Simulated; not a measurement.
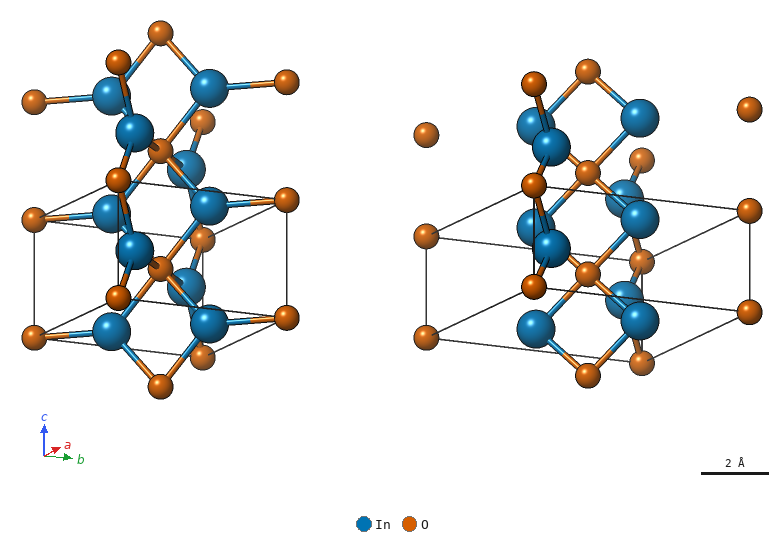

Two geometries of solid In2O (built on the rutile_136 type) (coarse preliminary run), drawn at one scale. One is the start of a relaxation, the other its converged end. A ball-and-stick model of the cell of the calculation, repeated 1 × 1 × 2 with one cell outlined, seen from a free direction.

These are results of DFT PBE, scalar-relativistic, plane waves, PAW, not measurements. Set-up: plane-wave cutoff 420 eV; k-point mesh 4 × 4 × 6; occupations gaussian; smearing width 0.1 eV; no spin polarisation; cell and atoms relaxed; force threshold 0.04 eV/Å; at most 70 steps.

**Which geometry has the lower energy?**

The right one is the relaxed one. Case: anti-rutile type (P4_2/mnm, No. 136). The largest moves relative to the cell, 0.34 Å, are those of In atoms. O stays in place. Cell: a = b 5.696 → 7.294 Å (+28.1 %), c 3.669 → 3.157 Å (−14.0 %). Volume +41.1 %. Some distances before and after: In–O 2.465 → 3.498 Å, In–O 2.410 → 2.290 Å. Bonds break: In–O (2.46 → 3.50 Å). Among the angles between lasting bonds that change: O–In–O 99.1° → 87.1°, In–O–In 80.9° → 92.9°, In–O–In 99.1° → 87.1°. The space group stays P4_2/mnm (No. 136). Over 12 accepted moves (16 points after the start) the energy falls by 190 meV per atom. Largest force component: 0.38 eV/Å at the start, 0.0051 eV/Å at the end. Pressure: 5.60 GPa at the start and 0.09 GPa at the end. The line search rejected the trial step at point 5 of the run, counted from 0. The SCF was repeated 3 times at an unchanged geometry on a basis and grid sized afresh for the cell, which shifted the energy by 37.1 meV per atom at most.

The PBE cell relaxation behind this (6 atoms in its input) took 2.6 min of wall time on one thread of Intel Xeon Platinum 8259CL (Skylake/Cascade Lake), with a peak memory of 0.5 GiB. The command was `dft run input.yaml --threads 1 --pin off --max-ram 2560MiB --backend cpu --events-out ev --progress --plain --runs-dir out`. The host was shared, so the time is rough. The program was a development build.
